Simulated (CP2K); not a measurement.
# Single-point calculation, with input and output: GaCuSe2

System: GaCuSe2 (4 atoms in the cell).
Method: DFT, PBE, Gaussian and plane waves, basis SZV-MOLOPT-SR-GTH, GTH potentials (CP2K 2026.2).

The structure was built on a prototype by a generator; it need not be a known phase. The geometry comes from this level: r2SCAN (a point of a series of volumes). It belongs to a series of runs on one base structure; here: volume +12%.

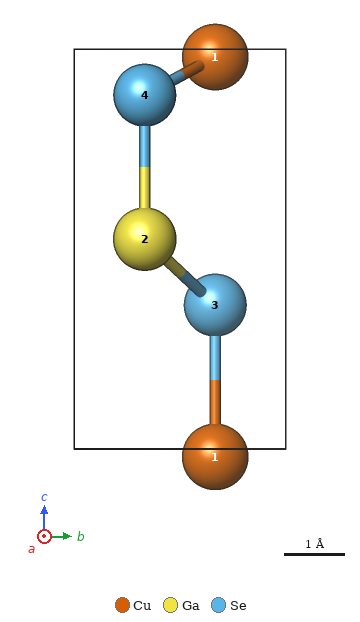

The structure (ball-and-stick view of the cell of the calculation, along the a axis; atoms are numbered from 1 in the order of the input). Near neighbours in the crystal (not all of them lie inside the picture): Cu has 4 Se at 2.46 to 2.56 Å; Ga has 4 Se at 2.43 to 2.63 Å; Se has 1 Cu at 2.56 Å and 3 Ga at 2.63 Å; Se has 3 Cu at 2.46 Å and 1 Ga at 2.43 Å.

### Key numbers

```tsv
quantity	value
outcome	converged
space group (tolerance 0.01 Å)	P3m1 (156)
free energy	−3852.4667 eV
pressure	1.26 GPa
largest force (length of the vector)	0.512 eV/Å
hardware	2 threads of Intel Xeon (Sapphire Rapids), 64 GiB of memory available, shared host
wall time	12 s (CPU time 21 s)
peak memory	0.38 GiB
```

### The input
```
&GLOBAL
 PROJECT run
 RUN_TYPE ENERGY_FORCE
 PRINT_LEVEL LOW
&END GLOBAL
&FORCE_EVAL
 METHOD QS
 STRESS_TENSOR ANALYTICAL
 &DFT
  BASIS_SET_FILE_NAME BASIS_MOLOPT
  POTENTIAL_FILE_NAME GTH_POTENTIALS
  &QS
   EXTRAPOLATION USE_GUESS
  &END QS
  &MGRID
   CUTOFF 500
   REL_CUTOFF 50
  &END MGRID
  &XC
   &XC_FUNCTIONAL PBE
   &END XC_FUNCTIONAL
  &END XC
  &KPOINTS
   SCHEME MONKHORST-PACK 5 5 5
   SYMMETRY F
   FULL_GRID F
  &END KPOINTS
  &SCF
   ADDED_MOS 10
   EPS_SCF 1e-6
   MAX_SCF 80
   &DIAGONALIZATION
   &END DIAGONALIZATION
   &MIXING
    METHOD BROYDEN_MIXING
    ALPHA 0.3
   &END MIXING
   &SMEAR
    METHOD FERMI_DIRAC
    ELECTRONIC_TEMPERATURE [K] 232
   &END SMEAR
   &PRINT
    &ITERATION_INFO
    &END ITERATION_INFO
   &END PRINT
  &END SCF
 &END DFT
 &SUBSYS
  &CELL
   A 4.11882879 0.00000000 0.00000000
   B -2.05941439 3.56701036 0.00000000
   C -0.00000000 -0.00000000 6.74361232
  &END CELL
  &COORD
   SCALED
   Cu 0.33333333 0.66666667 -0.01972862
   Ga 0.66666667 0.33333333 0.52496641
   Se 0.33333333 0.66666667 0.35982405
   Se 0.66666667 0.33333333 0.88493816
  &END COORD
  &KIND Cu
   BASIS_SET SZV-MOLOPT-SR-GTH
   POTENTIAL GTH-PBE
  &END KIND
  &KIND Ga
   BASIS_SET SZV-MOLOPT-SR-GTH
   POTENTIAL GTH-PBE
  &END KIND
  &KIND Se
   BASIS_SET SZV-MOLOPT-SR-GTH
   POTENTIAL GTH-PBE
  &END KIND
 &END SUBSYS
 &PRINT
  &STRESS_TENSOR
  &END STRESS_TENSOR
  &FORCES
  &END FORCES
 &END PRINT
&END FORCE_EVAL
```

Run as:
```bash
cp2k.psmp -i run.inp
```

### Log
```
mzrduc

 CP2K| version string:                                       CP2K version 2026.2
 CP2K|            td4 dftd4_v4_2 s_dftd3 mctc-lib tblite sirius libvori libbqb l
 CP2K|            libvdwxc hdf5 trexio greenx
 CP2K| Input file name                                                   run.inp

 GLOBAL| Force Environment number                                              1
 GLOBAL| Cholesky decomposition library                                ScaLAPACK
 GLOBAL| Direct generalized diagonalization requested                          F
 GLOBAL| Matrix multiplication library                                 ScaLAPACK

 GENERATE|  Preliminary Number of Bonds generated:                             0
 GENERATE|  Achieved consistency in connectivity generation.

 *******************************************************************************
 *******************************************************************************
 **                                                                           **
 **     #####                         ##              ##                      **
 **    ##   ##            ##          ##              ##                      **
 **   ##     ##                       ##            ######                    **
 **   ##     ##  ##   ##  ##   #####  ##  ##   ####   ##    #####    #####    **
 **   ##     ##  ##   ##  ##  ##      ## ##   ##      ##   ##   ##  ##   ##   **
 **   ##  ## ##  ##   ##  ##  ##      ####     ###    ##   ######   ######    **
 **    ##  ###   ##   ##  ##  ##      ## ##      ##   ##   ##       ##        **
 **     #######   #####   ##   #####  ##  ##  ####    ##    #####   ##        **
 **           ##                                                    ##        **
 **                                                                           **
 **                                                ... make the atoms dance   **
 **                                                                           **
 **                      J. Chem. Phys. 152, 194103 (2020)                    **
 **                                                                           **
 *******************************************************************************

 *** available. The full set of unoccupied MOs will be used. Use           ***
 *** 'ADDED_MOS -1' to always use all available MOs and to get rid of this ***
 *** warning.                                                              ***

 TOTAL NUMBERS AND MAXIMUM NUMBERS

  Total number of            - Atomic kinds:                                   3
                             - Atoms:                                          4
                             - Shell sets:                                     4
                             - Shells:                                        10
                             - Primitive Cartesian functions:                 20
                             - Cartesian basis functions:                     28
                             - Spherical basis functions:                     26

  Maximum angular momentum of the orbital basis functions:                     2

 SCF PARAMETERS         Density guess:                                    ATOMIC
                        --------------------------------------------------------
                        max_scf:                                              80
                        max_scf_history:                                       0
                        max_diis:                                              4
                        --------------------------------------------------------
                        eps_scf:                                        1.00E-06
                        eps_scf_history:                                0.00E+00
                        eps_diis:                                       1.00E-01
                        eps_eigval:                                     1.00E-05
                        --------------------------------------------------------
                        level_shift [a.u.]:                             0.000000
                        added MOs                                         8    0
                        --------------------------------------------------------
                        Mixing method:                            BROYDEN_MIXING
                                                charge density mixing in g-space
                        --------------------------------------------------------
                        Smear method:                                FERMI_DIRAC
                        Electronic temperature [K]:                        232.0
                        Electronic temperature [a.u.]:                  7.35E-04
                        Accuracy threshold:                             1.00E-10
                        --------------------------------------------------------
                        No outer SCF

 Extrapolation method: initial_guess

 Number of electrons:                                                         36
 Number of occupied orbitals:                                                 18
 Number of molecular orbitals:                                                26

 Number of orbital functions:                                                 26
 Number of independent orbital functions:                                     26

 SCF WAVEFUNCTION OPTIMIZATION

  ------------------------------------------------------------------------------
     1 NoMix/Diag. 0.30E+00    0.4     0.79475221      -141.4939086103 -1.41E+02
     2 Broy./Diag. 0.30E+00    0.6     0.13953061      -142.2374460501 -7.44E-01
     3 Broy./Diag. 0.30E+00    0.6     0.12578580      -141.8269529226  4.10E-01
     4 Broy./Diag. 0.30E+00    0.6     0.16228800      -141.7321121968  9.48E-02
     5 Broy./Diag. 0.30E+00    0.7     0.11266151      -141.7579459616 -2.58E-02
     6 Broy./Diag. 0.30E+00    0.6     0.02690829      -141.5238374447  2.34E-01
     7 Broy./Diag. 0.30E+00    0.6     0.03711283      -141.5429862844 -1.91E-02
     8 Broy./Diag. 0.30E+00    0.6     0.01482139      -141.5886425746 -4.57E-02
     9 Broy./Diag. 0.30E+00    0.6     0.00303763      -141.5715303025  1.71E-02
    10 Broy./Diag. 0.30E+00    0.6     0.00055434      -141.5755178985 -3.99E-03
    11 Broy./Diag. 0.30E+00    0.6     0.00031246      -141.5751585762  3.59E-04
    12 Broy./Diag. 0.30E+00    0.6     0.00001141      -141.5756858382 -5.27E-04
    13 Broy./Diag. 0.30E+00    0.6     0.00000700      -141.5756622528  2.36E-05
    14 Broy./Diag. 0.30E+00    0.6     0.00000907      -141.5755603645  1.02E-04
    15 Broy./Diag. 0.30E+00    0.6     0.00000255      -141.5755390741  2.13E-05
    16 Broy./Diag. 0.30E+00    0.6     0.00000065      -141.5755402743 -1.20E-06

  *** SCF run converged in    16 steps ***

  Electronic density on regular grids:        -35.9999998598        0.0000001402
  Core density on regular grids:               35.9999999955       -0.0000000045
  Total charge density on r-space grids:        0.0000001356
  Total charge density g-space grids:           0.0000001356

  Overlap energy of the core charge distribution:               0.00000001276336
  Self energy of the core charge distribution:               -201.52183826941368
  Core Hamiltonian energy:                                     60.30710176849615
  Hartree energy:                                              21.78225731401280
  Exchange-correlation energy:                                -22.14296662447775
  Electronic entropic energy:                                  -0.00009447572151
  Fermi energy:                                                 0.15562203688035

  Total energy:                                              -141.57554027431470
  Total energy (extrapolated to T->0):                       -141.57549303645393

 ENERGY| Total FORCE_EVAL ( QS ) energy [hartree]           -141.575542549311393

 FORCES| Atomic forces [hartree/bohr]
 FORCES|   Atom     x               y               z               |f|
 FORCES|      1  1.16545418E-07  1.27042778E-06  1.98639897E-04   1.98643994E-04
 FORCES|      2  2.10408565E-06 -1.61197721E-06 -9.96571841E-03   9.96571876E-03
 FORCES|      3 -4.54801584E-06  3.11275924E-06  4.68484144E-03   4.68484468E-03
 FORCES|      4  6.09563686E-08 -1.46266752E-06  6.94043557E-03   6.94043573E-03
 FORCES| Sum    -2.26642840E-06  1.30854228E-06  1.85819850E-03
 FORCES| Total atomic force                                       1.85820035E-03

 STRESS| Analytical stress tensor [bar]
 STRESS|                        x                   y                   z
 STRESS|      x        9.64892712716E+03  -3.29951306982E+01   4.69243595285E+00
 STRESS|      y       -3.29951306982E+01   9.61959710674E+03  -2.53250389608E+00
 STRESS|      z        4.69243595285E+00  -2.53250389608E+00   1.86333996558E+04
 STRESS| 1/3 Trace                                             1.26339746299E+04
 STRESS| Determinant                                           1.72950907844E+12

 STRESS| Eigenvectors and eigenvalues of the analytical stress tensor [bar]
 STRESS|                        1                   2                   3
 STRESS| Eigenvalues   9.59815473992E+03   9.67036632195E+03   1.86334028279E+04
 STRESS|      x           0.544911114038      0.838493651695      0.000523321420
 STRESS|      y           0.838493813630     -0.544911042727     -0.000282873914
 STRESS|      z          -0.000047975639     -0.000592942913      0.999999823059
```

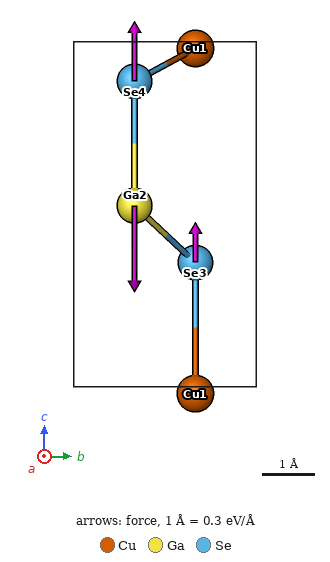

Forces on the atoms as pink arrows (ball-and-stick view of the cell of the calculation, along the a axis; atoms are numbered from 1 in the order of the input); the smallest are left out. The largest act on Ga2 (0.51 eV/Å); Se4 (0.36 eV/Å); Se3 (0.24 eV/Å). The geometry is not a stationary point of this energy.
